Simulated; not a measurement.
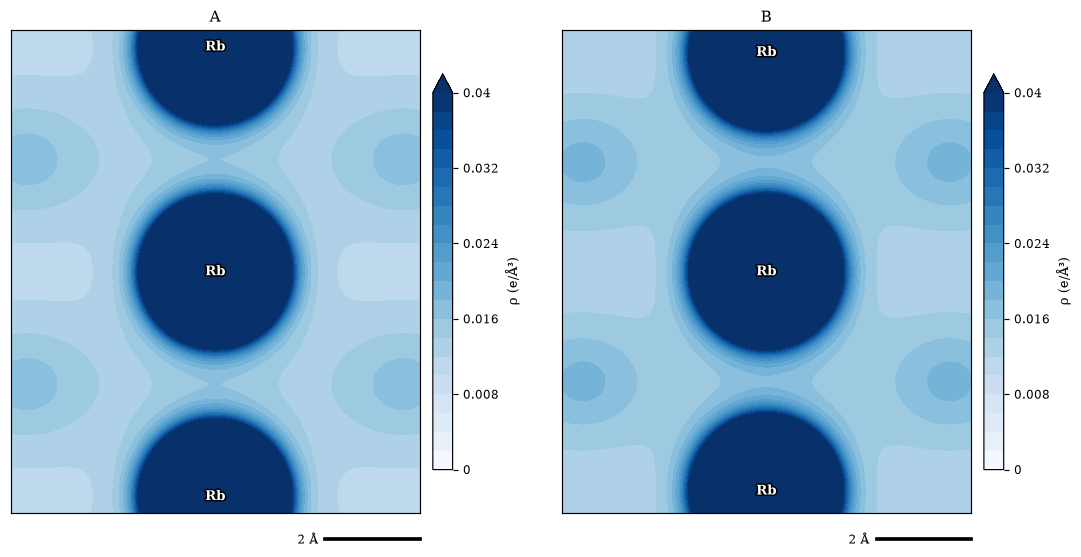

Rb. The valence pseudo-density of two cells that differ in size, on the (010) plane of each (indices in the axes of the calculation cell), at one length scale and on one colour scale: A has 87.7 Å³ an atom and B 81.4.

Theory: DFT, LDA (PW92), plane waves (420 eV) with PAW, scalar-relativistic.

Core electrons are frozen (PAW), and the valence fields are smoothed inside the atomic spheres.

The larger cell:

```
Rb
1.0
     7.97995    0.00000    0.00000
    -3.98997    6.91084    0.00000
     0.00000    0.00000    4.76939
Rb
3
Direct
  0.00000 0.00000 0.00000
  0.33333 0.66667 0.50000
  0.66667 0.33333 0.50000
```

The smaller cell: a = 7.785 Å, b = 7.785 Å, c = 4.653 Å, α = 90.00°, β = 90.00°, γ = 120.00°.

Q: What changes from the larger cell to the smaller?

A: From the larger cell to the smaller, one Rb–Rb contact goes from 4.77 to 4.65 Å, and the density at its midpoint from 0.02 to 0.02 e/Å³; the pressure goes from −0.3 to −0.1 GPa.

Of two timed runs behind this (inputs of 3 atoms), the shorter took 4.2 s of wall time and the longer 4.6 s, on 2 threads (processor not recorded). The program was a development build.
